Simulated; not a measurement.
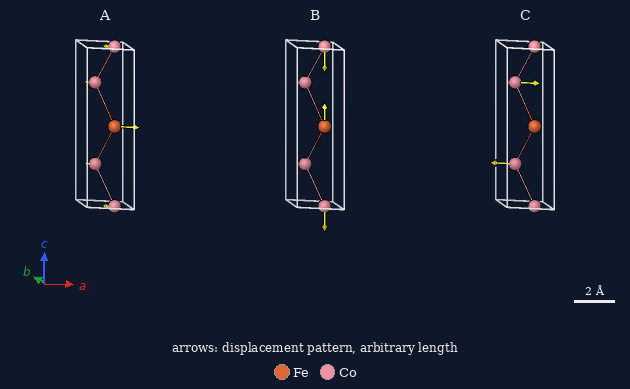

Modes of solid FeCo3 (a generated structure), space group P-6m2 (No. 187), at the zone centre (one member of each degenerate set). The yellow arrows are the displacements of the atoms (eigenvector over the root of the mass), of arbitrary overall length and sign. Style: ball-and-stick. Shown: the cell of the calculation, slightly off an axis.

All numbers below come from DFT PBE, scalar-relativistic, plane waves, PAW.

The frequencies depend somewhat on the k-mesh and the smearing.

> Give the symmetry species and the selection rules of each.

A is E′, infrared- and Raman-active by symmetry (53 cm⁻¹). B is A₂″, infrared-active by symmetry (221 cm⁻¹). C is E″, Raman-active by symmetry (84 cm⁻¹). In a metal the free carriers screen the infrared response.

Cost: the PBE phonon run behind this took 17 min of wall time on 4 threads of Intel Xeon 6975P-C (Granite Rapids), with a peak memory of 5.8 GiB. The host was shared, and the program was a development build.
